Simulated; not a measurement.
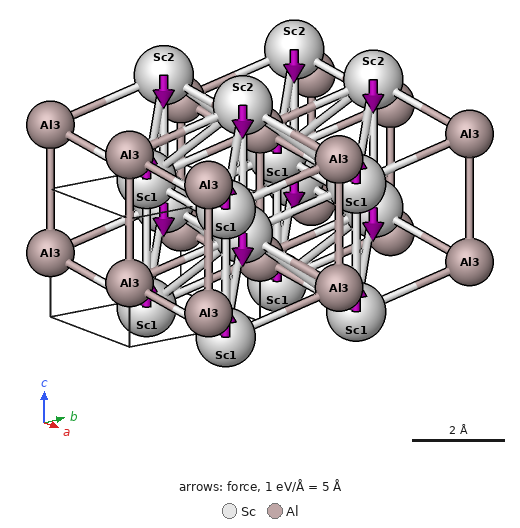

Starting geometry of crystalline Sc$_{2}$Al (a generated structure, set up in P-3m1) (coarse preliminary run) with the computed forces as purple arrows. A ball-and-stick model of the cell of the calculation, repeated 2 × 2 × 2 with one cell outlined, seen slightly off an axis.

Method: DFT PBE, scalar-relativistic, plane waves, PAW. Settings: plane-wave cutoff 420 eV; k-point mesh 6 × 6 × 6; occupations gaussian; smearing width 0.1 eV; no spin polarisation; cell and atoms relaxed; force threshold 0.04 eV/Å; at most 70 steps.

**What follows when this structure is relaxed?**

It isn't relaxed: the largest force vector, on Sc atoms, is 0.15 eV/Å. The atoms end up moving mostly along the starting forces (cosine between the two patterns 1.00). After 4 accepted moves (5 points after the start) the energy has fallen by 199 meV per atom. The largest force component goes from 0.15 to 0.026 eV/Å. Pressure: 15.71 GPa at the start and 0.11 GPa at the end. At 1 point the geometry stayed and the basis and grid were re-selected for the new cell (energy shift of 2.1 meV per atom at most each time). The largest moves relative to the cell, 0.14 Å, are those of Sc1 and Sc2. Sc1 goes along +c. Al stays in place. The volume changes by +22.1 %, with a = b 4.627 → 4.794 Å (+3.6 %), c 2.833 → 3.223 Å (+13.8 %). Near-neighbour distances that change, for instance: Al3–Al3 2.833 → 3.223 Å, Sc1–Sc1 2.833 → 3.223 Å, Sc1–Sc2 2.833 → 3.081 Å, Sc1–Al3 2.833 → 2.922 Å. The space group stays P-3m1 (No. 164).

Limits of the set-up: the k-point mesh may be coarse for a cell with partly filled bands.

Cost: the PBE cell relaxation behind this (3 atoms in its input) needed 4 s of wall time on one thread of AMD EPYC 9R45 (Zen 5), with a peak memory of 0.42 GiB. Command: `dft run input.yaml --threads 1 --pin off --max-ram 2560MiB --backend cpu --events-out ev --progress --plain --runs-dir out`. The host was shared with other jobs. The program was a development build.
